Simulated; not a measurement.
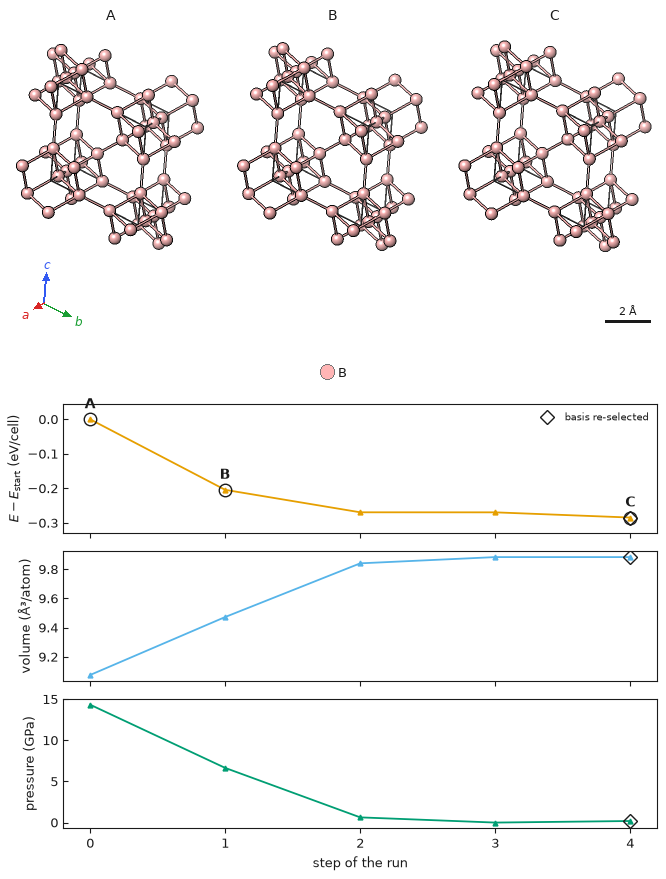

Frames of a relaxation of a crystal of B (a generated structure, set up in Im-3m) (coarse preliminary run), marked on the history of the run. Style: ball-and-stick. Shown: the cell of the calculation, slightly off an axis.

Method: DFT PBE, scalar-relativistic, plane waves, PAW. Set-up: plane-wave cutoff 420 eV; k-point mesh 6 × 6 × 6; occupations gaussian; smearing width 0.1 eV; no spin polarisation; cell and atoms relaxed; force threshold 0.04 eV/Å; at most 70 steps.

Q: Describe the path.

A: The largest moves relative to the cell, 0.006 Å, are those of B atoms. The drawn cell changes as follows: a = b = c 4.552 → 4.683 Å (+2.9 %); the volume changes by +8.9 %. Near-neighbour distances that change, for instance: B–B 1.710 → 1.766 Å, B–B 1.590 → 1.625 Å. The space group stays Im-3m (No. 229). After 3 accepted moves (4 points after the start) the energy has fallen by 0.284 eV per cell of the calculation. The largest force component goes from 0.27 to 0.0027 eV/Å. The pressure goes from 14.33 to 0.19 GPa. The SCF was repeated once at an unchanged geometry on a basis and grid sized afresh for the cell, which shifted the energy by 15.1 meV per cell of the calculation at most. The run took 8.2 s on 1 thread of Arm Neoverse V1, on a shared host, peak memory 0.32 GiB. Energy changes below include the shifts from bases selected anew. From step 0 to 1: volume +4.4 %, energy −0.204 eV per cell of the calculation. From step 1 to 4: volume +4.3 %, energy −80.2 meV per cell of the calculation.
